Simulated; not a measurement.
# InSe: what the fields show

```
In Se
1.0
     5.99543    0.00000    0.00000
     0.00000    0.00000   -5.99543
     0.00000    5.99543    0.00000
In Se
4 4
Direct
  0.50000 0.50000 0.00000
  0.00000 0.50000 0.50000
  0.00000 0.00000 0.00000
  0.50000 0.00000 0.50000
  0.25000 0.75000 0.25000
  0.75000 0.75000 0.75000
  0.75000 0.25000 0.25000
  0.25000 0.25000 0.75000
```

Space group F-43m; built by placing these elements on a known structure type; computed pressure about 14 GPa in this cell; computed without spin polarisation.

The calculation used DFT, PAW plane waves, r2SCAN.

Core electrons are frozen (PAW), and the valence fields are smoothed inside the atomic spheres.

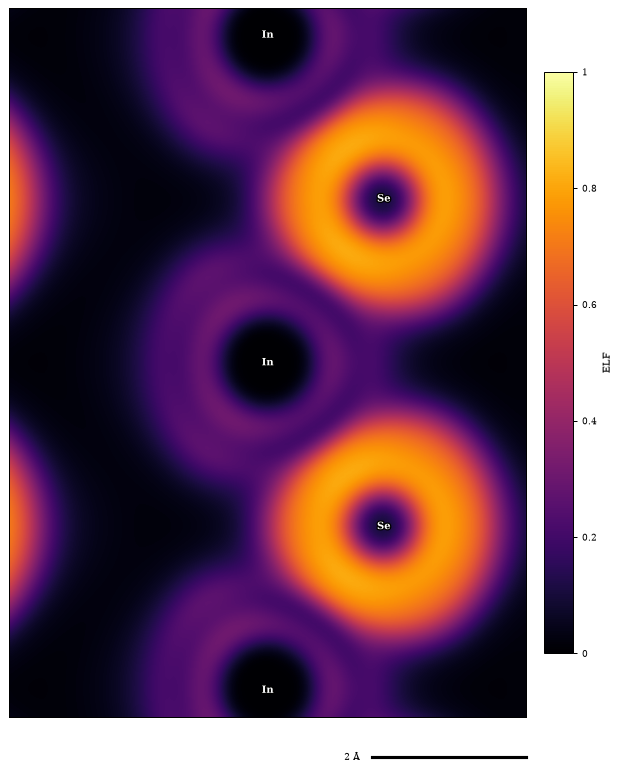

Figure 1. ELF on the (011) plane of the conventional cell.

Q: Read the bonding off the picture.

A: The section cuts through In and Se sites.
In–Se (2.60 Å): the ELF is about 0.45 at the midpoint.

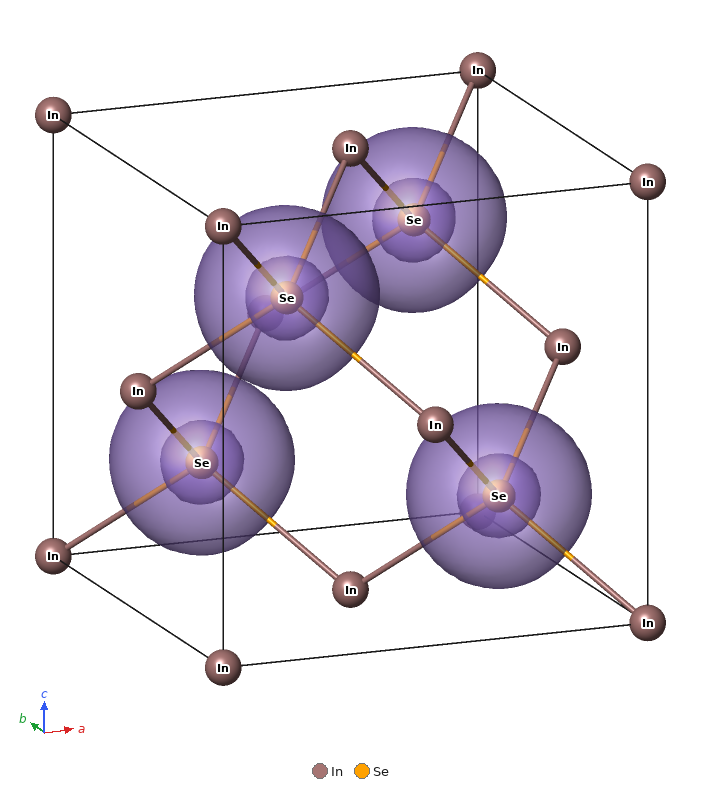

Figure 2. Isosurface of the electron localisation function at 0.65 (purple), seen slightly off an axis. Only the valence region is drawn (cores and ρ < 0.01 e/Å³ removed). Sticks mark near contacts.

Q: Identify the bonds, lone pairs and shells in this picture.

A: The ELF exceeds this value in four regions wrapped around Se (the valence shell of each), counted in one cell of 8 atoms. Any copies at cell faces, edges or corners count once.

Q: What Bader charges does the calculation give?

A: Electrons move from In towards Se. Bader charges: In +0.82 and Se −0.82 e.

Time and hardware: the run behind this (2 atoms in its input) took 37 s (wall time) on 2 threads (processor not recorded). Launch command: `dft run input.yaml --threads 2 --pin off --max-ram 2560MiB --backend cpu --events-out ev --progress --plain --runs-dir out`. The program was a development build.
